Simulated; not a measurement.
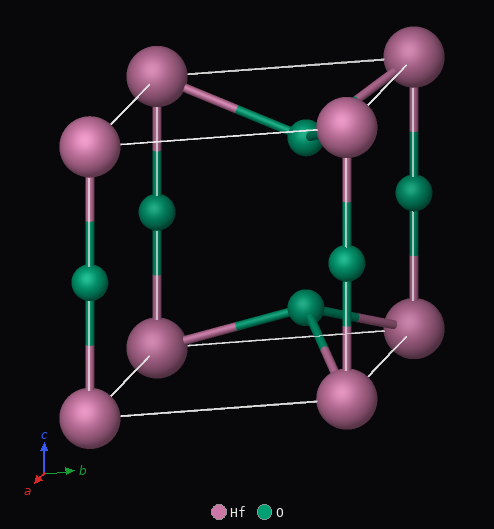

Shown here is a ball-and-stick view of the crystal, taken slightly off an axis. The conventional unit cell is outlined; an atom on or near a face, edge or corner is repeated at each equivalent position. Cell: a = 3.83 Å, b = 3.83 Å, c = 4.06 Å, α = 90.00°, β = 90.00°, γ = 120.00°.

The cell started as a structure type filled with these elements by a generator (whether the compound takes this form wasn't checked). Earlier steps of the study, as a rule a relaxation of our own, may have changed the cell and positions, so they can lie some per cent off the listed ones. A calculation with the program used it as input.

Notes on the structure:

Answer. The stoichiometry is HfO₃. The structure has P-6m2 (No. 187) symmetry and a primitive hexagonal lattice. The cell holds 4 atoms (1 Hf, 3 O), Z = 1. With all contacts inside bonding distance counted, the coordination numbers are Hf 8 and O 2 to 4 (mean 3.3). Some metal-metal contacts may not be counted.

Run with an electronic-structure code, DFT PBE, scalar-relativistic, plane waves, PAW and these settings: a kinetic-energy cutoff of 420 eV, a 12×12×10 grid in reciprocal space, Gaussian smearing of 0.01 eV, no spin polarisation.

Metal or not?

Answer. A semiconductor at this level, with a gap of 0.27 eV, direct.

Predict the Bader charges.

Answer. Hf +2.60 e; O -1.20 to -0.70 e.

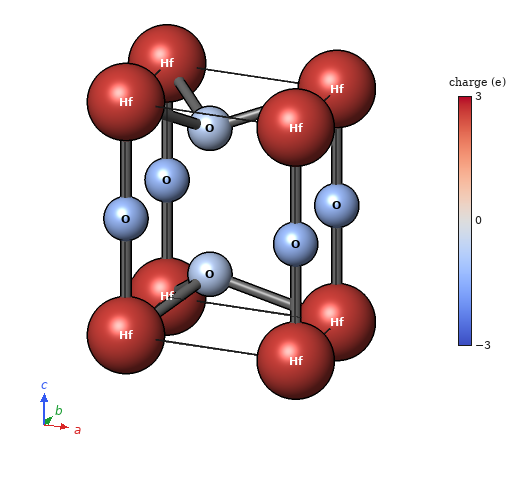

The atoms coloured by those charges. The run's cell of 4 atoms is drawn.

Is the structure in equilibrium?

Answer. Yes. All forces vanish to within 0.01 eV/Å. The pressure is 0.0 GPa, close to zero.

The PBE single point behind this (4 atoms in its input) took 3 min of wall time on one thread of AMD EPYC (Zen 3), with a peak memory of 0.49 GiB. The command was `dft run input.yaml --threads 1 --pin off --max-ram 2560MiB --backend cpu --events-out ev --progress --plain --runs-dir out`. The host was shared with other jobs. The program was a development build.
